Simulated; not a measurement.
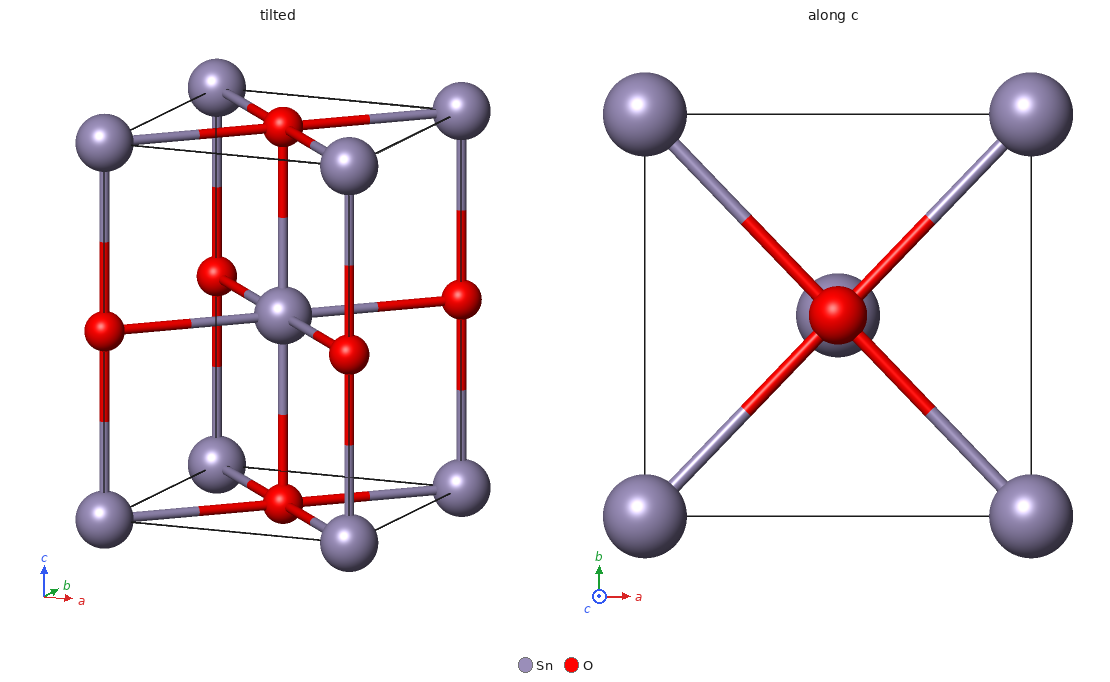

An orthographic ball-and-stick view of the structure, slightly off an axis and along the c axis. The wireframe shows the conventional unit cell.

SnO, space group Immm (No. 71), a = 3.517 Å, b = 3.659 Å, c = 5.074 Å, α = 90.00°, β = 90.00°, γ = 90.00°. The structure was taken from a structure type filled with these elements by a generator (whether the compound takes this form wasn't checked). The cell was then strained or its atoms displaced on purpose. A calculation with the program used it as input.

This one geometry was computed with an electronic-structure code (DFT, plane waves, PAW) at three levels of theory: PBE, HSE06 and r2SCAN. It was relaxed with r2SCAN and then strained.

Which level gives the highest pressure at this volume, and what does that say about its equilibrium volume?

Highest: PBE (2.3 GPa), which points to the largest equilibrium volume. Lowest, with the smallest volume: HSE06 (-0.3 GPa) and r2SCAN (-0.1 GPa). Levels within 0.5 GPa of each other can't be told apart.

How does the band gap change with the level of theory?

HSE06: a gap of 0.14 eV, direct; r2SCAN: a gap of 0.15 eV, direct; PBE: a gap of 0.23 eV, direct.

Collect the results in a table.

| level | cutoff (eV) | k-mesh of the run's cell | gap (eV) | pressure (GPa) |
| --- | --- | --- | --- | --- |
| PBE | 420 | 8×8×8 | 0.23 | 2.3 |
| HSE06 | 420 | 6×6×6 | 0.14 | -0.3 |
| r2SCAN | 500 | 8×8×8 | 0.15 | -0.1 |

Gaps are taken on the k-mesh, the band path or extra points of each run.

Wall times with 2 atoms in the input: PBE single point, 0.9 s; r2SCAN single point, 2.3 s; HSE06 single point, 27 s. They ran on 4 threads (processor not recorded). This isn't a like-for-like benchmark. The program was a development build.
